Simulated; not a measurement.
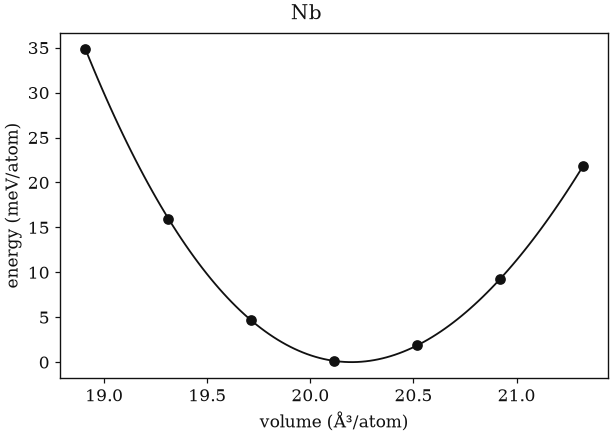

The picture above shows the energy against volume for Nb, space group Pm-3m (No. 221).

Structure:
```xyz
1
Lattice="2.7196 0.0000 0.0000 0.0000 2.7196 0.0000 0.0000 0.0000 2.7196" Properties=species:S:1:pos:R:3 pbc="T T T"
Nb    1.3598    1.3598    1.3598
```

Computed with an electronic-structure code: plane-wave DFT, no spin polarisation; energies at scaled volumes of the given cell, shape and fractions fixed, counted from the fit's minimum, third-order Birch-Murnaghan fit. Level: PBE.

k mesh 10×10×10; occupations Fermi–Dirac; smearing width 0.05 eV; potentials built-in PAW; wave cutoff 420 eV; density cutoff 1680 eV.

> What equilibrium volume and bulk modulus follow from the curve?

A third-order Birch–Murnaghan fit gives V0 = 20.20 Å³/atom, B0 = 122 GPa and B′ = 3.7.

Timing: a run of the PBE equation of state behind this needed 4.8 s on one thread of Intel Xeon at 2.3 GHz. The host was shared, so the time is rough. The program was a development build.
